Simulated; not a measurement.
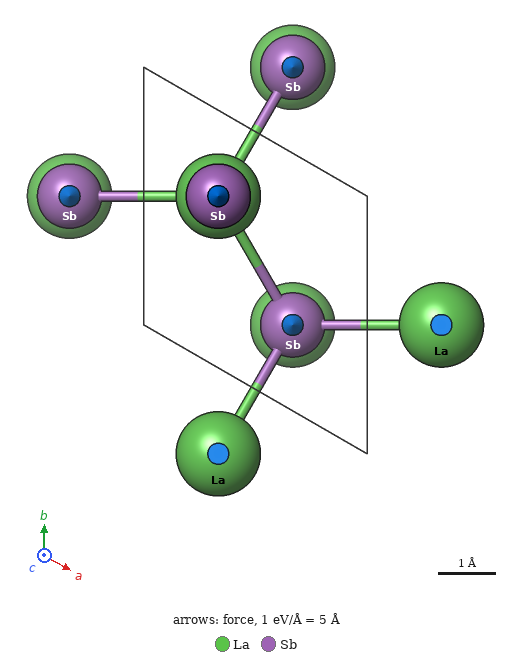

Starting geometry of a crystal of LaSb (a generated structure, set up in P6_3mc) with the computed forces as blue arrows. A ball-and-stick model of the cell of the calculation, seen along the c axis.

Case: cell and atoms relaxed from a first guess.

All numbers below come from DFT, PBE, PAW with the program's default frozen-core files, scalar-relativistic. Set-up: plane-wave cutoff 420 eV; k-point mesh 10 × 10 × 6; occupations fermi dirac; smearing width 0.03 eV; no spin polarisation; cell and atoms relaxed; force threshold 0.005 eV/Å; at most 80 steps.

Is this structure relaxed? If not, where do the atoms go?

Answer. It isn't relaxed: the largest force vector, on La atoms, is 0.13 eV/Å. The atoms end up moving mostly along the starting forces (cosine between the two patterns 1.00). The largest moves relative to the cell, 0.40 Å, are those of La and Sb atoms. Largest moves by element: La 0.40 Å, Sb 0.40 Å. The drawn cell changes as follows: a = b 4.556 → 5.562 Å (+22.1 %), c 7.426 → 6.486 Å (−12.7 %); the volume changes by +30.2 %. Among the contacts that change: La–Sb 4.634 → 3.243 Å, La–Sb 2.792 → 3.243 Å, La–Sb 2.787 → 3.211 Å. New near contacts form: La–Sb (4.63 → 3.24 Å). Among the angles between lasting bonds that change: Sb–La–Sb 109.3° → 90.0°, La–Sb–La 109.3° → 90.0°, La–Sb–La 109.6° → 120.0°. The space group (tolerance 0.01 Å) goes from P6_3mc (No. 186) to P6_3/mmc (No. 194). The energy falls by 1060 meV per atom in 11 accepted moves (13 points after the start). The largest force component goes from 0.13 to 0.00019 eV/Å. The pressure goes from 23.62 to −0.02 GPa. The SCF was repeated twice at an unchanged geometry on a basis and grid sized afresh for the cell, which shifted the energy by 32.0 meV per atom at most. The run took about 6 core-minutes on a shared host.
